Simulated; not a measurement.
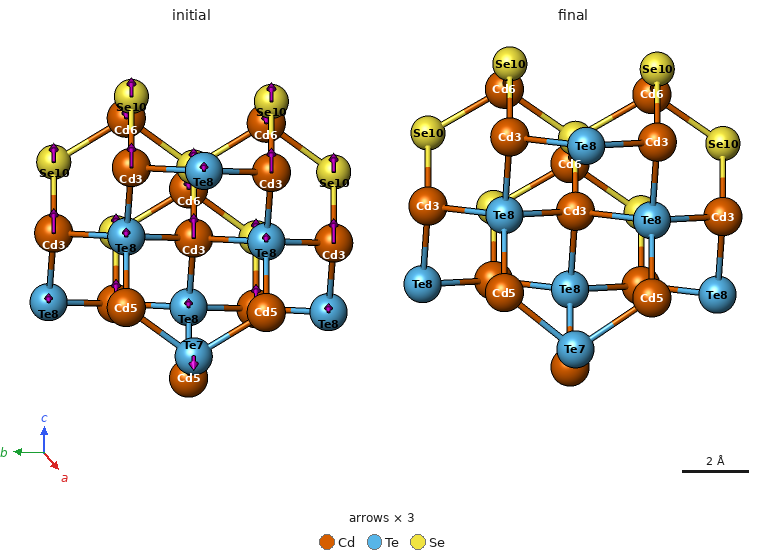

The structure of crystalline Cd3TeSe2 (a generated structure, set up in P3m1) (coarse preliminary run) before (left) and after (right) a relaxation, at one scale. The purple arrows give the displacements (the part carried along by the change of the cell is left out), 3 times their true length.

The picture is a ball-and-stick view of the atoms within 5.8 Å of the atom that moves most (axes of the cell of the calculation), seen from a free direction.

Theory: DFT PBE, scalar-relativistic, plane waves, PAW.

Input
```yaml
crystal:
  lattice:
    - [4.25286875, 0.0, 0.0]
    - [-2.12643438, 3.68309238, 0.0]
    - [0.0, 0.0, 20.82218804]
  atoms:
    - { symbol: Cd, position: [0.66666667, 0.33333333, 0.0] }
    - { symbol: Cd, position: [0.66666667, 0.33333333, 0.33333333] }
    - { symbol: Cd, position: [0.66666667, 0.33333333, 0.66666667] }
    - { symbol: Cd, position: [0.33333333, 0.66666667, 0.16666667] }
    - { symbol: Cd, position: [0.33333333, 0.66666667, 0.5] }
    - { symbol: Cd, position: [0.33333333, 0.66666667, 0.83333333] }
    - { symbol: Te, position: [0.66666667, 0.33333333, 0.45833333] }
    - { symbol: Te, position: [0.33333333, 0.66666667, 0.625] }
    - { symbol: Se, position: [0.66666667, 0.33333333, 0.125] }
    - { symbol: Se, position: [0.66666667, 0.33333333, 0.79166667] }
    - { symbol: Se, position: [0.33333333, 0.66666667, 0.29166667] }
    - { symbol: Se, position: [0.33333333, 0.66666667, 0.95833333] }
basis:
  ecutwfc: 420
kpoints:
  mp_grid: { grid: [6, 6, 1] }
hamiltonian:
  xc: pbe
scf:
  occupations: { method: gaussian, width: 0.1 }
  lower_state_search: "off"
output:
  forces: true
  stress: true
  eigenvalues: true
relax:
  adjacent_minimum: "off"
  f_tol: 0.04
  max_steps: 70
  cell: { stress_tol: 0.4 }
```

Command:
```bash
dft run input.yaml --threads 1 --pin off --max-ram 2560MiB --backend cpu --events-out ev --progress --plain --runs-dir out
```

Q: What changed between the two?

A: The largest move relative to the cell is that of Cd3, 0.31 Å along +c. Largest moves by element: Cd 0.31 Å, Se 0.24 Å, Te 0.18 Å. The volume changes by +17.1 %, with a = b 4.253 → 4.480 Å (+5.3 %), c 20.822 → 21.967 Å (+5.5 %). Some distances before and after: Cd5–Te8 2.603 → 2.846 Å, Cd3–Te8 2.604 → 2.814 Å, Cd6–Se10 2.604 → 2.715 Å, Cd3–Se10 2.603 → 2.678 Å. Bond angles that change, for instance: Te8–Cd3–Te8 109.5° → 105.5°, Cd3–Te8–Cd3 109.5° → 105.5°, Cd3–Te8–Cd5 109.5° → 113.2°. The space group stays P3m1 (No. 156). After 3 accepted moves (4 points after the start) the energy has fallen by 152 meV per atom. Largest force component: 1.1 eV/Å at the start, 0.029 eV/Å at the end. The pressure goes from 9.99 to 0.05 GPa. The SCF was repeated once at an unchanged geometry on a basis and grid sized afresh for the cell, which shifted the energy by 0.7 meV per atom at most. Cost: 83 s on 1 thread of Intel(R) Xeon(R) 6975P-C (Granite Rapids), with other jobs on the host, peak memory 0.82 GiB.
